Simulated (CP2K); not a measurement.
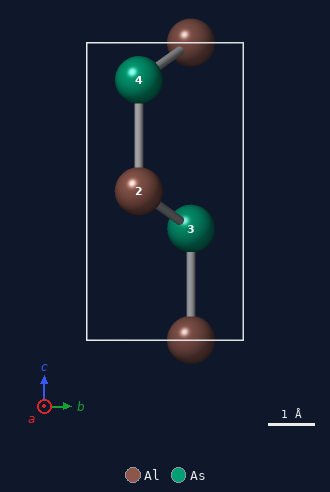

*The structure (ball-and-stick view of the cell of the calculation, along the a axis; atoms are numbered from 1 in the order of the input).*

Near neighbours in the crystal (not all of them lie inside the picture): Al has 4 As at 2.46 to 2.47 Å; As has 4 Al at 2.46 to 2.47 Å.

**AlAs: single-point calculation**

System: AlAs (P6₃mc, 4 atoms in the cell).
Method: DFT, PBE, Gaussian and plane waves, basis DZVP-MOLOPT-SR-GTH, GTH potentials (CP2K 2026.2).

The structure was built on a prototype by a generator. The geometry comes from this level: r2SCAN.

### The input
```
&GLOBAL
 PROJECT run
 RUN_TYPE ENERGY_FORCE
 PRINT_LEVEL LOW
&END GLOBAL
&FORCE_EVAL
 METHOD QS
 STRESS_TENSOR ANALYTICAL
 &DFT
  BASIS_SET_FILE_NAME BASIS_MOLOPT
  POTENTIAL_FILE_NAME GTH_POTENTIALS
  &QS
   EXTRAPOLATION USE_GUESS
  &END QS
  &MGRID
   CUTOFF 350
   REL_CUTOFF 50
  &END MGRID
  &XC
   &XC_FUNCTIONAL PBE
   &END XC_FUNCTIONAL
  &END XC
  &KPOINTS
   SCHEME MONKHORST-PACK 5 5 5
   SYMMETRY F
   FULL_GRID F
  &END KPOINTS
  &SCF
   ADDED_MOS 10
   EPS_SCF 1e-6
   MAX_SCF 80
   &DIAGONALIZATION
   &END DIAGONALIZATION
   &MIXING
    METHOD BROYDEN_MIXING
    ALPHA 0.3
   &END MIXING
   &SMEAR
    METHOD FERMI_DIRAC
    ELECTRONIC_TEMPERATURE [K] 232
   &END SMEAR
   &PRINT
    &ITERATION_INFO
    &END ITERATION_INFO
   &END PRINT
  &END SCF
  &PRINT
   &BAND_STRUCTURE
    FILE_NAME bands.bs
    ADDED_MOS 6
    &KPOINT_SET
     UNITS B_VECTOR
     SPECIAL_POINT 0.00000000 0.00000000 0.00000000
     NPOINTS 0
    &END KPOINT_SET
    &KPOINT_SET
     UNITS B_VECTOR
     SPECIAL_POINT 0.50000000 0.00000000 0.00000000
     NPOINTS 0
    &END KPOINT_SET
    &KPOINT_SET
     UNITS B_VECTOR
     SPECIAL_POINT 0.33333333 0.33333333 0.00000000
     NPOINTS 0
    &END KPOINT_SET
    &KPOINT_SET
     UNITS B_VECTOR
     SPECIAL_POINT 0.00000000 0.00000000 0.50000000
     NPOINTS 0
    &END KPOINT_SET
    &KPOINT_SET
     UNITS B_VECTOR
     SPECIAL_POINT 0.50000000 0.00000000 0.50000000
     NPOINTS 0
    &END KPOINT_SET
    &KPOINT_SET
     UNITS B_VECTOR
     SPECIAL_POINT 0.33333333 0.33333333 0.50000000
     NPOINTS 0
    &END KPOINT_SET
    &KPOINT_SET
     UNITS B_VECTOR
     SPECIAL_POINT 0.00000000 -0.50000000 0.37239600
     NPOINTS 0
    &END KPOINT_SET
    &KPOINT_SET
     UNITS B_VECTOR
     SPECIAL_POINT 0.25000000 0.00000000 0.00000000
     NPOINTS 0
    &END KPOINT_SET
    &KPOINT_SET
     UNITS B_VECTOR
     SPECIAL_POINT 0.00000000 0.25000000 0.00000000
     NPOINTS 0
    &END KPOINT_SET
    &KPOINT_SET
     UNITS B_VECTOR
     SPECIAL_POINT 0.00000000 0.00000000 0.25000000
     NPOINTS 0
    &END KPOINT_SET
    &KPOINT_SET
     UNITS B_VECTOR
     SPECIAL_POINT 0.25000000 0.25000000 0.00000000
     NPOINTS 0
    &END KPOINT_SET
    &KPOINT_SET
     UNITS B_VECTOR
     SPECIAL_POINT 0.25000000 0.00000000 0.25000000
     NPOINTS 0
    &END KPOINT_SET
    &KPOINT_SET
     UNITS B_VECTOR
     SPECIAL_POINT 0.00000000 0.25000000 0.25000000
     NPOINTS 0
    &END KPOINT_SET
    &KPOINT_SET
     UNITS B_VECTOR
     SPECIAL_POINT 0.25000000 0.25000000 0.25000000
     NPOINTS 0
    &END KPOINT_SET
   &END BAND_STRUCTURE
  &END PRINT
 &END DFT
 &SUBSYS
  &CELL
   A 4.00698002 0.00000000 0.00000000
   B -2.00349001 3.47014649 0.00000000
   C 0.00000000 0.00000000 6.58413799
  &END CELL
  &COORD
   SCALED
   Al 0.33333333 0.66666667 0.00025522
   Al 0.66666667 0.33333333 0.50025522
   As 0.33333333 0.66666667 0.37474478
   As 0.66666667 0.33333333 0.87474478
  &END COORD
  &KIND Al
   BASIS_SET DZVP-MOLOPT-SR-GTH
   POTENTIAL GTH-PBE
  &END KIND
  &KIND As
   BASIS_SET DZVP-MOLOPT-SR-GTH
   POTENTIAL GTH-PBE
  &END KIND
 &END SUBSYS
 &PRINT
  &STRESS_TENSOR
  &END STRESS_TENSOR
  &FORCES
  &END FORCES
 &END PRINT
&END FORCE_EVAL
```

Hardware: 2 threads of Arm Neoverse V2, 24 GiB of memory available, shared host.

Run as:
```bash
cp2k.psmp -i run.inp
```

### What the program printed
```
v6u1m7

 CP2K| version string:                                       CP2K version 2026.2
 CP2K|            -lib tblite libvori libbqb
 CP2K| Input file name                                                   run.inp

 GLOBAL| Force Environment number                                              1
 GLOBAL| Cholesky decomposition library                                ScaLAPACK
 GLOBAL| Direct generalized diagonalization requested                          F
 GLOBAL| Matrix multiplication library                                 ScaLAPACK

 GENERATE|  Preliminary Number of Bonds generated:                             0
 GENERATE|  Achieved consistency in connectivity generation.

 *******************************************************************************
 *******************************************************************************
 **                                                                           **
 **     #####                         ##              ##                      **
 **    ##   ##            ##          ##              ##                      **
 **   ##     ##                       ##            ######                    **
 **   ##     ##  ##   ##  ##   #####  ##  ##   ####   ##    #####    #####    **
 **   ##     ##  ##   ##  ##  ##      ## ##   ##      ##   ##   ##  ##   ##   **
 **   ##  ## ##  ##   ##  ##  ##      ####     ###    ##   ######   ######    **
 **    ##  ###   ##   ##  ##  ##      ## ##      ##   ##   ##       ##        **
 **     #######   #####   ##   #####  ##  ##  ####    ##    #####   ##        **
 **           ##                                                    ##        **
 **                                                                           **
 **                                                ... make the atoms dance   **
 **                                                                           **
 **                      J. Chem. Phys. 152, 194103 (2020)                    **
 **                                                                           **
 *******************************************************************************

 TOTAL NUMBERS AND MAXIMUM NUMBERS

  Total number of            - Atomic kinds:                                   2
                             - Atoms:                                          4
                             - Shell sets:                                     4
                             - Shells:                                        20
                             - Primitive Cartesian functions:                 16
                             - Cartesian basis functions:                     56
                             - Spherical basis functions:                     52

  Maximum angular momentum of- Orbital basis functions:                        2
                             - Local part of the GTH pseudopotential:          0
                             - Non-local part of the GTH pseudopotential:      4

 SCF PARAMETERS         Density guess:                                    ATOMIC
                        --------------------------------------------------------
                        max_scf:                                              80
                        max_scf_history:                                       0
                        max_diis:                                              4
                        --------------------------------------------------------
                        eps_scf:                                        1.00E-06
                        eps_scf_history:                                0.00E+00
                        eps_diis:                                       1.00E-01
                        eps_eigval:                                     1.00E-05
                        --------------------------------------------------------
                        level_shift [a.u.]:                             0.000000
                        added MOs                                        10    0
                        --------------------------------------------------------
                        Mixing method:                            BROYDEN_MIXING
                                                charge density mixing in g-space
                        --------------------------------------------------------
                        Smear method:                                FERMI_DIRAC
                        Electronic temperature [K]:                        232.0
                        Electronic temperature [a.u.]:                  7.35E-04
                        Accuracy threshold:                             1.00E-10
                        --------------------------------------------------------
                        No outer SCF

 Extrapolation method: initial_guess

 Number of electrons:                                                         16
 Number of occupied orbitals:                                                  8
 Number of molecular orbitals:                                                18

 Number of orbital functions:                                                 52
 Number of independent orbital functions:                                     52

 SCF WAVEFUNCTION OPTIMIZATION

  ------------------------------------------------------------------------------
     1 NoMix/Diag. 0.30E+00    0.4     1.15379812       -17.0052607255 -1.70E+01
     2 Broy./Diag. 0.30E+00    0.5     0.04724109       -16.6367965188  3.68E-01
     3 Broy./Diag. 0.30E+00    0.5     0.06196932       -16.7713461132 -1.35E-01
     4 Broy./Diag. 0.30E+00    0.5     0.01239752       -16.8544072158 -8.31E-02
     5 Broy./Diag. 0.30E+00    0.5     0.00274587       -16.8394126022  1.50E-02
     6 Broy./Diag. 0.30E+00    0.5     0.00032360       -16.8356004023  3.81E-03
     7 Broy./Diag. 0.30E+00    0.5     0.00012115       -16.8351104305  4.90E-04
     8 Broy./Diag. 0.30E+00    0.5     0.00004294       -16.8354948431 -3.84E-04
     9 Broy./Diag. 0.30E+00    0.5     0.00001069       -16.8356780472 -1.83E-04
    10 Broy./Diag. 0.30E+00    0.5     0.00000404       -16.8357309803 -5.29E-05
    11 Broy./Diag. 0.30E+00    0.5     0.00000027       -16.8357341051 -3.12E-06

  *** SCF run converged in    11 steps ***

  Electronic density on regular grids:        -16.0000000000       -0.0000000000
  Core density on regular grids:               15.9999999962       -0.0000000038
  Total charge density on r-space grids:       -0.0000000039
  Total charge density g-space grids:          -0.0000000039

  Overlap energy of the core charge distribution:               0.00000000036500
  Self energy of the core charge distribution:                -38.40829087998187
  Core Hamiltonian energy:                                      8.52742152344899
  Hartree energy:                                              17.85448733102977
  Exchange-correlation energy:                                 -4.80935208000326
  Electronic entropic energy:                                  -0.00000000000000
  Fermi energy:                                                 0.17757459414426

  Total energy:                                               -16.83573410514138
  Total energy (extrapolated to T->0):                        -16.83573410514138

 KPOINTS| Band Structure Calculation
 KPOINTS| Number of k-point sets                                              14
 KPOINTS| Number of added MOs/bands                                            6
 KPOINTS| Number of k-points in set    1                                       1
 KPOINTS| In units of b-vector [2pi/Bohr]
 KPOINTS| Special point     1 not specifi     0.000000     0.000000     0.000000
 KPOINTS| Time for k-point line                                            0.003
 KPOINTS| Number of k-points in set    2                                       1
 KPOINTS| In units of b-vector [2pi/Bohr]
 KPOINTS| Special point     1 not specifi     0.500000     0.000000     0.000000
 KPOINTS| Time for k-point line                                            0.003
 KPOINTS| Number of k-points in set    3                                       1
 KPOINTS| In units of b-vector [2pi/Bohr]
 KPOINTS| Special point     1 not specifi     0.333333     0.333333     0.000000
 KPOINTS| Time for k-point line                                            0.003
 KPOINTS| Number of k-points in set    4                                       1
 KPOINTS| In units of b-vector [2pi/Bohr]
 KPOINTS| Special point     1 not specifi     0.000000     0.000000     0.500000
 KPOINTS| Time for k-point line                                            0.003
 KPOINTS| Number of k-points in set    5                                       1
 KPOINTS| In units of b-vector [2pi/Bohr]
 KPOINTS| Special point     1 not specifi     0.500000     0.000000     0.500000
 KPOINTS| Time for k-point line                                            0.003
 KPOINTS| Number of k-points in set    6                                       1
 KPOINTS| In units of b-vector [2pi/Bohr]
 KPOINTS| Special point     1 not specifi     0.333333     0.333333     0.500000
 KPOINTS| Time for k-point line                                            0.003
 KPOINTS| Number of k-points in set    7                                       1
 KPOINTS| In units of b-vector [2pi/Bohr]
 KPOINTS| Special point     1 not specifi     0.000000    -0.500000     0.372396
 KPOINTS| Time for k-point line                                            0.003
 KPOINTS| Number of k-points in set    8                                       1
 KPOINTS| In units of b-vector [2pi/Bohr]
 KPOINTS| Special point     1 not specifi     0.250000     0.000000     0.000000
 KPOINTS| Time for k-point line                                            0.003
 KPOINTS| Number of k-points in set    9                                       1
 KPOINTS| In units of b-vector [2pi/Bohr]
 KPOINTS| Special point     1 not specifi     0.000000     0.250000     0.000000
 KPOINTS| Time for k-point line                                            0.003
 KPOINTS| Number of k-points in set   10                                       1
 KPOINTS| In units of b-vector [2pi/Bohr]
 KPOINTS| Special point     1 not specifi     0.000000     0.000000     0.250000
 KPOINTS| Time for k-point line                                            0.003
 KPOINTS| Number of k-points in set   11                                       1
 KPOINTS| In units of b-vector [2pi/Bohr]
 KPOINTS| Special point     1 not specifi     0.250000     0.250000     0.000000
 KPOINTS| Time for k-point line                                            0.003
 KPOINTS| Number of k-points in set   12                                       1
 KPOINTS| In units of b-vector [2pi/Bohr]
 KPOINTS| Special point     1 not specifi     0.250000     0.000000     0.250000
 KPOINTS| Time for k-point line                                            0.003
 KPOINTS| Number of k-points in set   13                                       1
 KPOINTS| In units of b-vector [2pi/Bohr]
 KPOINTS| Special point     1 not specifi     0.000000     0.250000     0.250000
 KPOINTS| Time for k-point line                                            0.003
 KPOINTS| Number of k-points in set   14                                       1
 KPOINTS| In units of b-vector [2pi/Bohr]
 KPOINTS| Special point     1 not specifi     0.250000     0.250000     0.250000
 KPOINTS| Time for k-point line                                            0.003

 ENERGY| Total FORCE_EVAL ( QS ) energy [hartree]            -16.835733234691766

 FORCES| Atomic forces [hartree/bohr]
 FORCES|   Atom     x               y               z               |f|
 FORCES|      1  7.06452648E-09  3.25701267E-09 -1.19272270E-04   1.19272271E-04
 FORCES|      2 -7.06538338E-09 -1.79625927E-09 -1.19295369E-04   1.19295369E-04
 FORCES|      3  7.02457427E-09 -2.20728911E-09  1.19434872E-04   1.19434872E-04
 FORCES|      4 -7.05532355E-09  7.60282021E-10  1.19066068E-04   1.19066068E-04
 FORCES| Sum    -3.16061728E-11  1.37463135E-11 -6.66989880E-08
 FORCES| Total atomic force                                       6.66989969E-08

 STRESS| Analytical stress tensor [bar]
 STRESS|                        x                   y                   z
 STRESS|      x        2.58897169733E+04   2.67931622673E-02   3.00006192528E-07
 STRESS|      y        2.67931622673E-02   2.58897457147E+04  -1.61246750651E-03
 STRESS|      z        3.00006192528E-07  -1.61246750651E-03   2.38001992576E+04
 STRESS| 1/3 Trace                                             2.51932206485E+04
 STRESS| Determinant                                           1.59527544577E+13

 STRESS| Eigenvectors and eigenvalues of the analytical stress tensor [bar]
 STRESS|                        1                   2                   3
 STRESS| Eigenvalues   2.38001992576E+04   2.58897009402E+04   2.58897617478E+04
 STRESS|      x          -0.000000000153      0.858097074379      0.513487498331
 STRESS|      y           0.000000771683     -0.513487498331      0.858097074379
 STRESS|      z           1.000000000000      0.000000396381     -0.000000662100
```

### Key numbers

- outcome: converged
- space group (tolerance 0.01 Å): P6₃mc (186)
- electrons treated: 16
- free energy: −458.1236 eV
- band gap: 1.77 eV
- pressure: 2.52 GPa
- largest force (length of the vector): 0.006 eV/Å
- wall time: 6.7 s (CPU time 11 s)
- peak memory: 0.25 GiB
